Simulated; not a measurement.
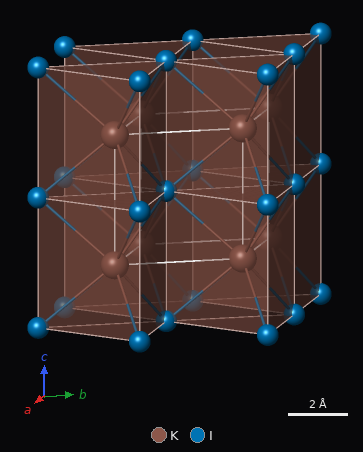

This is the input geometry for a relaxation of crystalline KI (built on the tungsten carbide_187 type). The picture is a polyhedral view of the cell of the calculation, seen slightly off an axis.

Case: tungsten carbide type (P-6m2, No. 187).

Computed with DFT PBE, scalar-relativistic, plane waves, PAW.

Input
```yaml
crystal:
  lattice:
    - [4.6436703514, 0.0, 0.0]
    - [-2.3218351757, 4.0215364912, 0.0]
    - [0.0, 0.0, 4.5291973523]
  atoms:
    - { symbol: K, position: [0.0, 0.0, 0.0] }
    - { symbol: I, position: [0.6666666667, 0.3333333333, 0.5] }
basis:
  ecutwfc: 420
kpoints:
  mp_grid: { grid: [6, 6, 6] }
hamiltonian:
  xc: pbe
scf:
  occupations: { method: gaussian, width: 0.02 }
output:
  forces: true
  stress: true
  eigenvalues: true
relax:
  adjacent_minimum: "off"
  f_tol: 0.01
  max_steps: 80
  cell: { stress_tol: 0.05 }
```

Command:
```bash
dft run input.yaml --threads 1 --pin off --max-ram 2560MiB --backend cpu --events-out ev --progress --plain --runs-dir out
```

Where does the relaxation end?

After 3 accepted moves (4 points after the start) the energy has fallen by 18.4 meV per atom. All forces vanish by symmetry, so only the cell relaxes. The pressure goes from 1.13 to 0.01 GPa. At 1 point the geometry stayed and the basis and grid were re-selected for the new cell (energy shift of 0.2 meV per atom at most each time). No atom moves by more than 0.005 Å relative to the cell. Cell: a = b 4.644 → 4.892 Å (+5.3 %), c 4.529 → 4.498 Å (−0.7 %). Volume +10.2 %. Near-neighbour distances that change, for instance: K1–I2 3.509 → 3.610 Å. Bond angles that change, for instance: K1–I2–K1 80.4° → 77.1°, I2–K1–I2 80.4° → 77.1°, I2–K1–I2 82.8° → 85.3°. The space group stays P-6m2 (No. 187). The run took 12 s on 1 thread of Intel(R) Xeon(R) 6975P-C (Granite Rapids), with other jobs on the host, peak memory 0.43 GiB.

Step by step:

```
step  E − E(0), meV/atom  pressure, GPa  volume, Å³/atom                      note
   0                0.00           1.13           42.291                          
   1              -11.97           0.62           44.004                          
   2              -18.10           0.09           46.241                          
   3              -18.20           0.01           46.602                          
   4              -18.37           0.01           46.602  same geometry, new basis
```

The structure at the end:

```
K I
1.0
     4.89159    0.00000    0.00000
    -2.44579    4.23624    0.00000
     0.00000    0.00000    4.49789
K I
1 1
Cartesian
  2.4458 4.2362 4.4979
  2.4458 1.4121 2.2489
```

After the run, drawn alike:

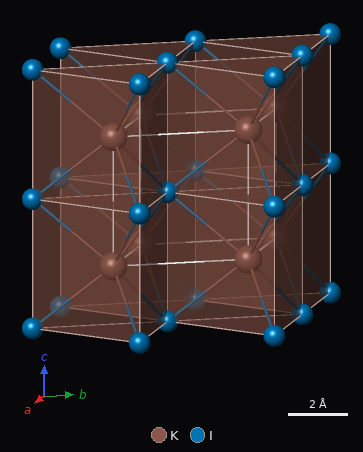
